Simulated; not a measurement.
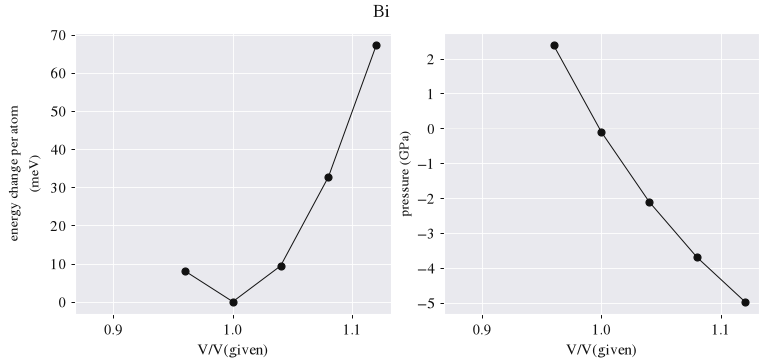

The figure shows the energy change per atom and pressure against V/V(given) for Bi, space group P6_3/mmc (No. 194).

The given structure:
```xyz
2
Lattice="3.5237 0.0000 0.0000 -1.7619 3.0516 0.0000 0.0000 0.0000 5.7975" Properties=species:S:1:pos:R:3 pbc="T T T"
Bi    0.0000    2.0344    1.4494
Bi    1.7619    1.0172    4.3481
```

Calculation: plane-wave DFT, scalar-relativistic PAW made under PBE with cores redone for the functional, no dispersion; the given relaxed cell is scaled uniformly, energy at zero smearing counts from the unscaled cell, pressure at the given Fermi-Dirac smearing is positive in compression. Level: r2SCAN, no spin polarisation.

wave cutoff 500 eV; smearing width 0.1 eV; k mesh 12×12×6.

V(given) is 31.17 Å³/atom.

The points at V/V(given) 0.88 and 0.92 are left out of the plot. What values does the calculation give there?

| V/V(given) | energy change per atom (meV) | pressure (GPa) |
| --- | --- | --- |
| 0.88 | 94.67 | 9.43 |
| 0.92 | 37.76 | 5.50 |

Run times: 7 timed runs behind this (r2SCAN equation of state; inputs of 2 atoms) took 16 to 21 s of wall time each (median 16 s), on one thread of Intel Xeon Platinum 8259CL (Skylake/Cascade Lake). The hosts were shared, and the program was a development build.
